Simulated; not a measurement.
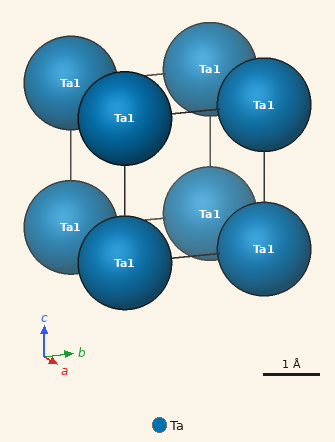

Figure 1. The structure as given in the input (spheres-only view of the cell of the calculation, seen slightly off an axis; atoms are numbered from 1 in the order of the input).

**Geometry relaxation, with input and output: Ta**

The run: geometry relaxation of Ta (Pm-3m, 1 atom in the cell). Method and program: DFT, PBE, PAW with the program's default frozen-core files, scalar-relativistic, no spin polarisation.

The structure was built on a prototype by a generator; it need not be a known phase. It belongs to a series of runs on one base structure; here: cell relaxed at zero pressure. Figures and captions count atoms from 1; the log counts them from 0 in places.

What the program printed:
```
Engine: dft, x86_64-unknown-linux-gnu
Pseudopotentials: kind: paw
Pseudopotential: Ta, paw, valence charge 13, recommended cutoff 420 eV (normal), Ta.paw
Functional definition: PBE
  parameter kappa = 0.804
  parameter beta = 0.06672455060314922
  exchange = pbe_x(kappa = kappa, mu = beta*pi^2/3)
  correlation = pbe_c(beta = beta)
Crystal: 1 atoms, lattice volume = 19.787 Å³
Basis set: ecut = 420 eV, 389 PW (Γ), exchange–correlation on 40×40×40 points (8 copies of the dense FFT grid, shifted against one another)
Bands: 11, of which v1, the nominal top of the filled ones, is band 7 counted from 1 (6 counted from 0)
Symmetry: 48 space group operations
Space group: Pm-3m (ITA 221), of the structure as read, at distance tolerance 2.7e-5 Å
k-points: 120 of 2744
Non-local potential: Ta, projectors of the file, l = 0: 3, l = 1: 2, l = 2: 2, l = 3: 1
PAW form: soft (Blöchl's): semilocal exchange-correlation on the pseudo side does not see the compensation charge
PAW one-centre angular grid: Ta, 590 points (default); XC on 64 Gauss nodes
Initial density: superposition of atomic densities (neutral atoms: chi_scale 0, normalization atom), corrected by the library's trained network
Initial wavefunctions: pseudopotential atomic-orbital guess
Functional: x = pbe(κ = 0.804, μ = 0.2195149727645171), c = pbe(β = 0.06672455060314922)
SCF iter   1: F=—  HF=-9931.111776 eV  |F-HF|=—  |Δ(HF+E_count)|=         —  Δρ=3.36e-3  dr2=1.62e-3  ethr=1.77e-3  ⟨swp⟩=5.1  Hψ=7573  notcnv=0
preconditioner: auto → none  [metal: Δε(μ)=0.010 eV  Ē_g=7.497 eV  σ=0.080 eV  W_gap=0.03  n_scr=6 (ndim 8)  ℏωp=18.7 eV  f_vac=0.000  D(μ)=1.33/eV (n_scr^D=18)  sad-step TF]
SCF iter   2: F=—  HF=-9931.111329 eV  |F-HF|=—  |Δ(HF+E_count)|=   4.47e-4  Δρ=1.99e-3  dr2=6.07e-4  ethr=1.24e-5  ⟨swp⟩=2.0  Hψ=2532  notcnv=0
SCF iter   3: F=—  HF=-9931.111307 eV  |F-HF|=—  |Δ(HF+E_count)|=   2.18e-5  Δρ=2.42e-4  dr2=7.76e-6  ethr=4.67e-6  ⟨swp⟩=2.1  Hψ=1590  notcnv=0
SCF iter   4: F=—  HF=-9931.111298 eV  |F-HF|=—  |Δ(HF+E_count)|=   8.83e-6  Δρ=3.51e-5  dr2=8.40e-8  ethr=5.97e-8  ⟨swp⟩=2.4  Hψ=2112  notcnv=0
iter 5 did not close the SCF: its close was put off for the readings that it lacked (scf_convergence_deferred on its scf_iter line)
SCF iter   5: F=-9931.111298 eV  HF=-9931.111298 eV  |F-HF|=6.44e-9  |Δ(HF+E_count)|=   2.08e-8  Δρ=7.38e-6  dr2=9.97e-9  ethr=6.46e-10  ⟨swp⟩=2.5  Hψ=1974  notcnv=0
SCF iter   6: F=-9931.111298 eV  HF=-9931.111298 eV  |F-HF|=1.15e-10  |Δ(HF+E_count)|=   3.15e-9  Δρ=2.05e-6  dr2=3.10e-10  ethr=7.67e-11  ⟨swp⟩=4.9  Hψ=6496  notcnv=0
SCF 1 converged in 6 iterations: F = -9931.111298 eV  dr2 = 3.10e-10
  greatest PAW one-centre occupation: 1.000 electrons in one spin orbital (limit 2), on the Ta atom at site 0 (counted from 0), in its partial waves of l = 0
relax step   1: F+E_penalty+E_count = -9931.11129827 eV  Δ(F+E_penalty+E_count) = +0.000e0 eV  max|allowed force component| = 0.000e0 eV/Å  Δτ_max = 0.0000 Å  P = +6.733 GPa  Ω = 19.787 Å³  (6 SCF iters, dr2 threshold 1.00e-7 eV, accepted)
Crystal: 1 atoms, lattice volume = 22.018 Å³
Basis set: ecut = 420 eV, 437 PW (Γ), exchange–correlation on 40×40×40 points (8 copies of the dense FFT grid, shifted against one another)
Initial density: handed on by an earlier stage of this run
Initial wavefunctions: those handed on with the density
iter 1 solved again at ethr=1.93e-5 eV; its pass at ethr=3.10e-3 eV (dr2=2.51e-3 eV) is discarded
SCF iter   1: F=—  HF=-9931.094104 eV  |F-HF|=—  |Δ(HF+E_count)|=         —  Δρ=3.18e-3  dr2=2.22e-3  ethr=1.93e-5  ⟨swp⟩=1.3  Hψ=10010  notcnv=0
preconditioner: auto → none  [metal: Δε(μ)=0.029 eV  Ē_g=6.759 eV  σ=0.080 eV  W_gap=0.09  n_scr=6 (ndim 8)  ℏωp=17.7 eV  f_vac=0.000  D(μ)=1.49/eV (n_scr^D=18)]
SCF iter   2: F=—  HF=-9931.093929 eV  |F-HF|=—  |Δ(HF+E_count)|=   1.75e-4  Δρ=1.19e-3  dr2=1.19e-4  ethr=1.71e-5  ⟨swp⟩=2.1  Hψ=1647  notcnv=0
SCF iter   3: F=—  HF=-9931.094078 eV  |F-HF|=—  |Δ(HF+E_count)|=   1.48e-4  Δρ=3.69e-4  dr2=9.23e-6  ethr=9.15e-7  ⟨swp⟩=2.1  Hψ=1758  notcnv=0
SCF iter   4: F=—  HF=-9931.094115 eV  |F-HF|=—  |Δ(HF+E_count)|=   3.76e-5  Δρ=2.54e-5  dr2=9.11e-8  ethr=7.69e-10  ⟨swp⟩=6.6  Hψ=7437  notcnv=0
SCF iter   5: F=-9931.094115 eV  HF=-9931.094115 eV  |F-HF|=1.64e-10  |Δ(HF+E_count)|=   3.89e-8  Δρ=2.92e-6  dr2=8.97e-10  ethr=7.01e-10  ⟨swp⟩=5.4  Hψ=6713  notcnv=0
SCF 2 converged in 5 iterations: F = -9931.094115 eV  dr2 = 8.97e-10
  greatest PAW one-centre occupation: 0.999 electrons in one spin orbital (limit 2), on the Ta atom at site 0 (counted from 0), in its partial waves of l = 0
relax step   2: F+E_penalty+E_count = -9931.09411529 eV  Δ(F+E_penalty+E_count) = +1.718e-2 eV  max|allowed force component| = 0.000e0 eV/Å  Δτ_max = 0.0000 Å  P = -7.867 GPa  Ω = 22.018 Å³  energy of the carried Pulay correction = -6.638e-4 eV  (5 SCF iters, dr2 threshold 1.00e-7 eV, rejected (line search))
Crystal: 1 atoms, lattice volume = 20.757 Å³
iter 1 solved again at ethr=4.10e-6 eV; its pass at ethr=3.10e-3 eV (dr2=5.33e-4 eV) is discarded
SCF iter   1: F=—  HF=-9931.128917 eV  |F-HF|=—  |Δ(HF+E_count)|=         —  Δρ=1.71e-3  dr2=5.46e-4  ethr=4.10e-6  ⟨swp⟩=2.0  Hψ=9771  notcnv=0
preconditioner: auto → none  [metal: Δε(μ)=0.026 eV  Ē_g=7.149 eV  σ=0.080 eV  W_gap=0.08  n_scr=6 (ndim 8)  ℏωp=18.2 eV  f_vac=0.000  D(μ)=1.42/eV (n_scr^D=18)]
SCF iter   2: F=—  HF=-9931.128891 eV  |F-HF|=—  |Δ(HF+E_count)|=   2.60e-5  Δρ=6.40e-4  dr2=2.98e-5  ethr=4.10e-6  ⟨swp⟩=2.0  Hψ=1628  notcnv=0
SCF iter   3: F=—  HF=-9931.128934 eV  |F-HF|=—  |Δ(HF+E_count)|=   4.28e-5  Δρ=1.95e-4  dr2=2.22e-6  ethr=2.29e-7  ⟨swp⟩=2.2  Hψ=1645  notcnv=0
SCF iter   4: F=—  HF=-9931.128941 eV  |F-HF|=—  |Δ(HF+E_count)|=   7.32e-6  Δρ=1.15e-5  dr2=2.09e-8  ethr=1.71e-8  ⟨swp⟩=2.1  Hψ=1660  notcnv=0
SCF iter   5: F=—  HF=-9931.128941 eV  |F-HF|=—  |Δ(HF+E_count)|=   5.99e-7  Δρ=1.45e-6  dr2=1.58e-10  ethr=1.61e-10  ⟨swp⟩=2.4  Hψ=1799  notcnv=0
SCF iter   6: F=-9931.128941 eV  HF=-9931.128941 eV  |F-HF|=3.64e-12  |Δ(HF+E_count)|=  5.46e-11  Δρ=1.06e-7  dr2=1.42e-12  ethr=1.00e-12  ⟨swp⟩=5.7  Hψ=5060  notcnv=0
SCF 3 converged in 6 iterations: F = -9931.128941 eV  dr2 = 1.42e-12
relax step   3: F+E_penalty+E_count = -9931.12894062 eV  Δ(F+E_penalty+E_count) = -1.764e-2 eV  max|allowed force component| = 0.000e0 eV/Å  Δτ_max = 0.0000 Å  P = -0.536 GPa  Ω = 20.757 Å³  energy of the carried Pulay correction = -2.975e-4 eV  (6 SCF iters, accepted)
Crystal: 1 atoms, lattice volume = 20.682 Å³
iter 1 solved again at ethr=2.72e-8 eV; its pass at ethr=3.10e-3 eV (dr2=3.54e-6 eV) is discarded
SCF iter   1: F=—  HF=-9931.129094 eV  |F-HF|=—  |Δ(HF+E_count)|=         —  Δρ=1.08e-4  dr2=2.29e-6  ethr=2.72e-8  ⟨swp⟩=2.3  Hψ=9137  notcnv=0
preconditioner: auto → none  [metal: Δε(μ)=0.014 eV  Ē_g=7.181 eV  σ=0.080 eV  W_gap=0.04  n_scr=6 (ndim 8)  ℏωp=18.3 eV  f_vac=0.000  D(μ)=1.41/eV (n_scr^D=18)]
SCF iter   2: F=—  HF=-9931.129095 eV  |F-HF|=—  |Δ(HF+E_count)|=   9.10e-7  Δρ=4.03e-5  dr2=1.30e-7  ethr=1.76e-8  ⟨swp⟩=2.1  Hψ=1631  notcnv=0
SCF iter   3: F=-9931.129096 eV  HF=-9931.129096 eV  |F-HF|=2.06e-8  |Δ(HF+E_count)|=   1.68e-7  Δρ=1.16e-5  dr2=8.05e-9  ethr=7.69e-10  ⟨swp⟩=7.2  Hψ=6056  notcnv=0
SCF 4 converged in 3 iterations: F = -9931.129096 eV  dr2 = 8.05e-9
relax step   4: F+E_penalty+E_count = -9931.12909556 eV  Δ(F+E_penalty+E_count) = -1.549e-4 eV  max|allowed force component| = 0.000e0 eV/Å  Δτ_max = 0.0000 Å  P = -0.031 GPa  Ω = 20.682 Å³  energy of the carried Pulay correction = -2.751e-4 eV  (3 SCF iters, dr2 threshold 1.00e-7 eV, accepted)
Initial wavefunctions: pseudopotential atomic-orbital guess (no wavefunctions were taken with the density)
iter 1 solved again at ethr=6.41e-8 eV; its pass at ethr=3.10e-3 eV (dr2=8.34e-6 eV) is discarded
SCF iter   1: F=—  HF=-9931.129340 eV  |F-HF|=—  |Δ(HF+E_count)|=         —  Δρ=3.97e-4  dr2=8.55e-7  ethr=6.41e-8  ⟨swp⟩=3.1  Hψ=11132  notcnv=0
preconditioner: auto → none  [metal: Δε(μ)=0.015 eV  Ē_g=7.182 eV  σ=0.080 eV  W_gap=0.05  n_scr=6 (ndim 8)  ℏωp=18.3 eV  f_vac=0.000  D(μ)=1.41/eV (n_scr^D=18)]
SCF iter   2: F=—  HF=-9931.129402 eV  |F-HF|=—  |Δ(HF+E_count)|=   6.20e-5  Δρ=1.98e-4  dr2=2.07e-7  ethr=6.58e-9  ⟨swp⟩=1.0  Hψ=1320  notcnv=0
SCF iter   3: F=—  HF=-9931.129422 eV  |F-HF|=—  |Δ(HF+E_count)|=   1.99e-5  Δρ=3.05e-6  dr2=8.16e-10  ethr=1.59e-9  ⟨swp⟩=1.0  Hψ=1331  notcnv=0
SCF iter   4: F=—  HF=-9931.129422 eV  |F-HF|=—  |Δ(HF+E_count)|=   2.16e-9  Δρ=5.70e-7  dr2=1.86e-11  ethr=6.28e-12  ⟨swp⟩=2.1  Hψ=2083  notcnv=0
SCF iter   5: F=-9931.129422 eV  HF=-9931.129422 eV  |F-HF|=7.28e-12  |Δ(HF+E_count)|=  8.91e-11  Δρ=1.13e-7  dr2=7.91e-13  ethr=1.00e-12  ⟨swp⟩=5.0  Hψ=4553  notcnv=0
SCF 5 converged in 5 iterations: F = -9931.129422 eV  dr2 = 7.91e-13
relax step   5: F+E_penalty+E_count = -9931.12942162 eV  Δ(F+E_penalty+E_count) = -3.261e-4 eV  max|allowed force component| = 0.000e0 eV/Å  Δτ_max = 0.0000 Å  P = -0.015 GPa  Ω = 20.682 Å³  stress off target by 1.48e-2 GPa  SCF on the basis re-selected at this cell (its energy is not comparable with the rows above)  (5 SCF iters)
```

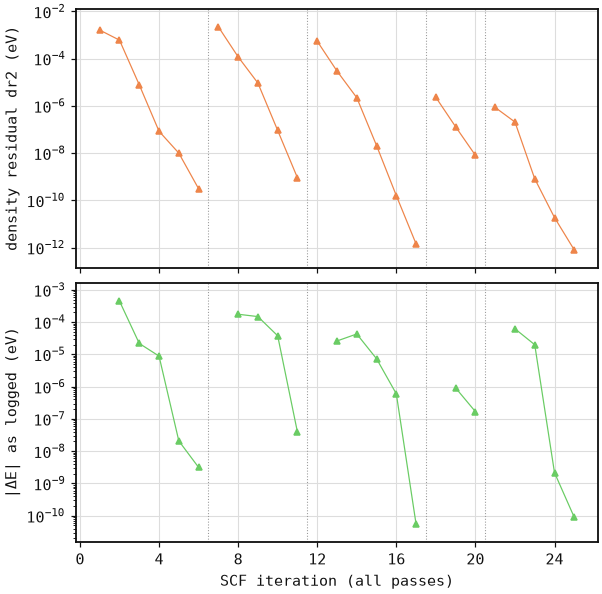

Figure 2. Convergence of the self-consistent field: density residual dr2 and size of the energy change against the SCF iteration. The dotted lines part the SCF passes of the relaxation: geometry steps, rejected trials and re-solves on a re-selected basis. The 5 passes take 3 to 6 iterations each, 25 in all.

```
basis re-selected at this cell: Δ(F+E_penalty+E_count) = -3.261e-4 eV, ΔP = +0.016 GPa vs the last step (what re-selecting the basis moved, of the pressure what is left beyond the Pulay correction that the steps carried, after the strain that the cell walked since its last selection, with what the two solves' SCF thresholds leave and, on support functions, any second-order correction that the steps lacked; it is no measure of the basis error at this ecutwfc). This SCF's stress stands 1.48e-2 GPa from its target on what of the cell is left free (relax.cell.stress_tol is 5.00e-2 GPa) and its largest allowed force component is 0.00e0 eV/Å (relax.f_tol is 5.00e-3 eV/Å): within both
SCF converged after 5 iterations
Free energy (F): -9931.129422 eV
Harris-Foulkes:  -9931.129422 eV  (|F-HF|=7.28e-12)
Internal energy: -9931.100603 eV  (E = F + TS)
E sigma→0 (E₀):  -9931.115012 eV
Entropy (-TS):   -0.028819 eV (-28.819 meV/atom)
Fermi energy:    15.915789 eV
--- Per-component energies (eV) ---
  E_band       = -141.035629
  E_kinetic    = 364.377729
  E_local      = -673.425604  (includes V_loc(G=0)·N_el)
  E_nonlocal   = 15.885373
  E_hartree    = 233.741059
  E_xc         = -217.367064
  E_vxc        = -202.628752  (∫ρ·V_xc dr)
  E_paw        = -8396.593945  (= ΣΔE_a)
  E_vpaw       = -112.726665  (= ΣTr[D̂ρ^β])
  E_aug_tail   = 0.000155  (compensation charges beyond the density's cutoff)
  E_ewald      = -1257.718305
  E_smearing   = -0.028819  (= −TS)
  E_closure    = 0.000000  (closes the sum)
  Σ components = -9931.129422   (vs F -9931.129422, Δ=0.00e0)
--- Forces (eV/Å), atoms counted from 1 ---
  atom   1  Ta     0.00000000     0.00000000    -0.00000000
  max |Σ_I F_I| component: 5.14e-33 eV/Å
--- Stress (GPa, compression-positive) ---
       -0.014756      -0.000000       0.000000
        0.000000      -0.014756       0.000000
       -0.000000       0.000000      -0.014756
  P = ⅓ Tr σ = -0.0148 GPa (-0.148 kbar)
--- Band table (eV; the first three rows and the last of 120) ---
  k-point 0: bands = ["-51.5074", "-17.4832", "-17.4832", "-17.4832", "8.6737", "13.3217", "13.3217", "22.0099", "22.0099", "22.0099", "30.1852"]
  k-point 1: bands = ["-51.5032", "-17.5459", "-17.4781", "-17.4781", "8.8268", "13.3635", "13.4775", "21.7270", "21.7270", "22.0289", "29.3749"]
  k-point 2: bands = ["-51.4915", "-17.7185", "-17.4636", "-17.4636", "9.2550", "13.4832", "13.9285", "21.0346", "21.0346", "22.0824", "27.8328"]
  k-point 119: bands = ["-51.2593", "-18.3474", "-18.3474", "-18.3474", "13.6279", "13.6279", "13.6279", "23.4304", "24.7826", "24.7826", "27.2237"]
--- Relaxed structure (4 steps of the walk, 3 accepted, 1 SCFs on fresh bases) ---
  F+E_penalty+E_count = -9931.12942162 eV   max|allowed force component| = 0.000e0 eV/Å   (the final SCF, on the basis selected at the relaxed cell)
  cell:  # Å, volume = 20.6819 Å³
    - [2.7449219439894033, -6.419766481290786e-35, 0.0]
    - [-6.419766481290786e-35, 2.7449219439894033, 0.0]
    - [3.209883240645393e-35, 0.0, 2.7449219439894033]
  atoms:
    - { symbol: Ta, position: [0.0, 0.0, 0.0] }
```

File rho_z.tsv:
```
# z_ang	rho[e/angstrom^3]
# format = dft-planar-average/11
# lattice	2.744921944	-0.000000000	0.000000000
# lattice	-0.000000000	2.744921944	0.000000000
# lattice	0.000000000	0.000000000	2.744921944
# sites	1
# site	73	0.000000000	0.000000000	0.000000000
0.000000	1.278933e0
0.137246	1.245178e0
0.274492	1.135883e0
0.411738	9.491411e-1
0.548984	7.177313e-1
0.686230	4.998399e-1
0.823477	3.409959e-1
0.960723	2.523774e-1
1.097969	2.129463e-1
1.235215	1.963118e-1
1.372461	1.916497e-1
1.509707	1.963118e-1
1.646953	2.129463e-1
1.784199	2.523774e-1
1.921445	3.409959e-1
2.058691	4.998399e-1
2.195938	7.177313e-1
2.333184	9.491411e-1
2.470430	1.135883e0
2.607676	1.245178e0
```

File v_z.tsv:
```
# z_ang	v_es[eV]	v_tot[eV]
# format = dft-planar-average/11
# xc	pbe
# density_cutoff_ev	1680
# datasets	Ta=:simpson_from_first_knot:soft
# lattice	2.744921944	-0.000000000	0.000000000
# lattice	-0.000000000	2.744921944	0.000000000
# lattice	0.000000000	0.000000000	2.744921944
# sites	1
# site	73	0.000000000	0.000000000	0.000000000
0.000000	-4.342098e0	-1.986108e1
0.137246	-3.605351e0	-1.892862e1
0.274492	-1.532530e0	-1.627406e1
0.411738	1.496868e0	-1.231256e1
0.548984	4.964457e0	-7.683989e0
0.686230	8.401338e0	-3.057404e0
0.823477	1.151297e1	1.033195e0
0.960723	1.411232e1	4.267447e0
1.097969	1.597346e1	6.422682e0
1.235215	1.700673e1	7.544207e0
1.372461	1.733531e1	7.897664e0
1.509707	1.700673e1	7.544207e0
1.646953	1.597346e1	6.422682e0
1.784199	1.411232e1	4.267447e0
1.921445	1.151297e1	1.033195e0
2.058691	8.401338e0	-3.057404e0
2.195938	4.964457e0	-7.683989e0
2.333184	1.496868e0	-1.231256e1
2.470430	-1.532530e0	-1.627406e1
2.607676	-3.605351e0	-1.892862e1
```

Trajectory as extended XYZ (Å, eV, eV/Å), 5 frames, from step=1 to step=5:
```
1
Lattice="2.7047 0.0000 0.0000 0.0000 2.7047 0.0000 0.0000 0.0000 2.7047" Properties=species:S:1:pos:R:3:forces:R:3 step=1 energy=-9931.11130 pressure_GPa=6.73
Ta    0.0000    0.0000    0.0000    0.0000   0.0000   0.0000
1
Lattice="2.8028 0.0000 0.0000 0.0000 2.8028 0.0000 0.0000 0.0000 2.8028" Properties=species:S:1:pos:R:3:forces:R:3 step=2 energy=-9931.09411 pressure_GPa=-7.87 accepted=F
Ta    0.0000    0.0000    0.0000    0.0000   0.0000   0.0000
1
Lattice="2.7482 0.0000 0.0000 0.0000 2.7482 0.0000 0.0000 0.0000 2.7482" Properties=species:S:1:pos:R:3:forces:R:3 step=3 energy=-9931.12894 pressure_GPa=-0.54
Ta    0.0000    0.0000    0.0000    0.0000   0.0000   0.0000
1
Lattice="2.7449 0.0000 0.0000 0.0000 2.7449 0.0000 0.0000 0.0000 2.7449" Properties=species:S:1:pos:R:3:forces:R:3 step=4 energy=-9931.12910 pressure_GPa=-0.03
Ta    0.0000    0.0000    0.0000    0.0000   0.0000   0.0000
1
Lattice="2.7449 0.0000 0.0000 0.0000 2.7449 0.0000 0.0000 0.0000 2.7449" Properties=species:S:1:pos:R:3:forces:R:3 step=5 energy=-9931.12942 pressure_GPa=-0.01
Ta    0.0000    0.0000    0.0000    0.0000   0.0000   0.0000
```

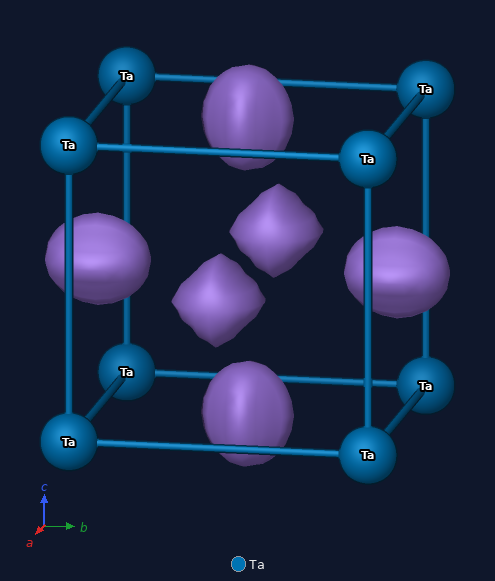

Figure 3. Isosurface of the ELF at 0.45 (purple), seen slightly off an axis. Only the valence region is drawn (cores and ρ < 0.01 e/Å³ removed). Sticks mark near contacts. The outline is the cell set on symmetry axes. Profiles from the grid: Ta–Ta (2.74 Å): the ELF is about 0.40 at the midpoint, as expected for metallic bonding. The plotted fields are those of the smooth pseudo-waves, so they aren't physical inside the PAW spheres.

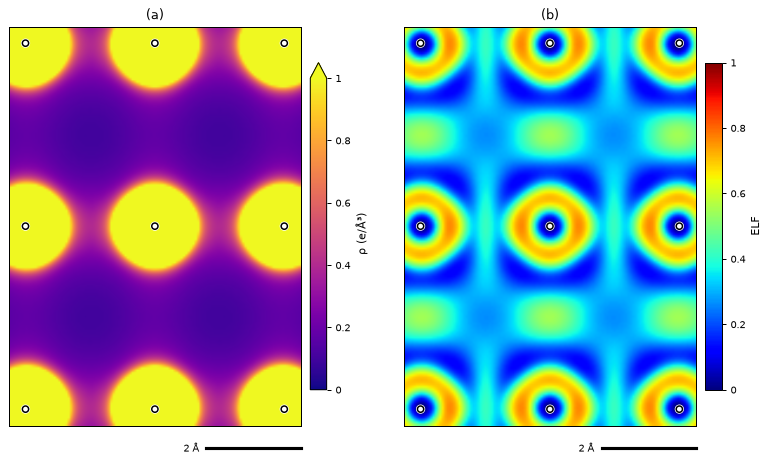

Figure 4. (a) valence charge density (pseudo); (b) ELF on the (110) plane of the conventional cell. Circles mark the nuclei in the plane (Ta). Atoms in the plane: Ta. Away from the nuclei the density in this plane falls to 0.1 e/Å³ at its lowest. The strong features right at Ta lie inside the PAW spheres (semicore, d or f shells) and say nothing about bonding.

The run was set up as follows.

Input file:
```yaml
crystal:
  lattice:
    - [2.7047324411, 0.0, 0.0]
    - [0.0, 2.7047324411, 0.0]
    - [0.0, 0.0, 2.7047324411]
  atoms:
    - { symbol: Ta, position: [0.0, 0.0, 0.0] }
kpoints:
  mp_grid: { grid: [14, 14, 14] }
scf:
  occupations: { method: fermi_dirac, width: 0.08 }
hamiltonian:
  xc: pbe
  pseudopotentials: { kind: paw }
output:
  forces: true
  stress: true
  write_density: true
  write_potential: true
  elf: true
  volumetric_format: npy
relax:
  f_tol: 0.005
  max_steps: 40
  cell: {}
```

Launched with:
```bash
dft run input.yaml --threads 1 --pin off --max-ram 2048MiB --backend cpu --events-out ev --progress --plain --runs-dir out
```

Key numbers:

```tsv
quantity	value
outcome	converged
space group (tolerance 0.01 Å)	Pm-3m (221)
electrons treated	13
free energy	−9931.1294 eV
Fermi energy	15.916 eV
pressure	−0.01 GPa
final volume	20.68 Å³
largest force (length of the vector) at the end	under 0.001 eV/Å
final cell	a = 2.745 Å, b = 2.745 Å, c = 2.745 Å, α = 90.00°, β = 90.00°, γ = 90.00°
hardware	1 thread of Intel Xeon (Sapphire Rapids), 64 GiB of memory available, shared host
wall time	5 s
peak memory	0.35 GiB
```

Spin–orbit coupling is left out, which matters for Ta.
